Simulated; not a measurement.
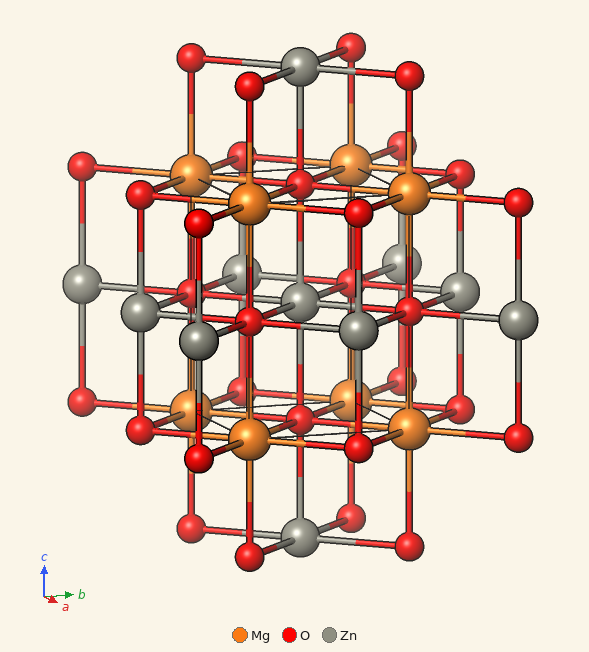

This ball-and-stick model is shown slightly off an axis. The lines enclose the conventional unit cell; boundary atoms appear with their images. The first bonded neighbours in the surrounding cells are also shown.

MgZnO2, space group P4/mmm (No. 123), a = 3.011 Å, b = 3.011 Å, c = 4.234 Å, α = 90.00°, β = 90.00°, γ = 90.00°. Origin of the cell: a structure type filled with these elements by a generator (whether the compound takes this form wasn't checked). The cell was then strained or its atoms displaced on purpose. The program was used for an electronic-structure calculation on it.

This one geometry was computed with an electronic-structure code (DFT, plane waves, PAW) at three levels of theory: HSE06, PBE and r2SCAN. It was relaxed with r2SCAN and then strained.

> Which level gives the highest pressure at this volume, and what does that say about its equilibrium volume?

Highest: PBE (5.3 GPa), which points to the largest equilibrium volume. Lowest, with the smallest volume: HSE06 (-1.1 GPa) and r2SCAN (-1.4 GPa). Levels within 0.5 GPa of each other can't be told apart.

> How does the band gap change with the level of theory?

PBE: a gap of 1.61 eV, indirect; r2SCAN: a gap of 2.28 eV, indirect; HSE06: a gap of 3.43 eV, indirect.

> Collect the results in a table.

| level | cutoff (eV) | k-mesh of the run's cell | gap (eV) | pressure (GPa) |
| --- | --- | --- | --- | --- |
| HSE06 | 420 | 6×6×4 | 3.43 | -1.1 |
| PBE | 420 | 8×8×6 | 1.61 | 5.3 |
| r2SCAN | 500 | 8×8×6 | 2.28 | -1.4 |

Gaps are taken on the k-mesh, the band path or extra points of each run.

Wall times with 4 atoms in the input: PBE single point, 1.4 s; r2SCAN single point, 2.5 s; HSE06 single point, 25 s. They ran on 4 threads (processor not recorded). Launch command: `dft run input.yaml --threads 4 --pin off --max-ram 3686MiB --backend cpu --events-out ev --progress --plain --runs-dir out`. This isn't a like-for-like benchmark. The program was a development build.
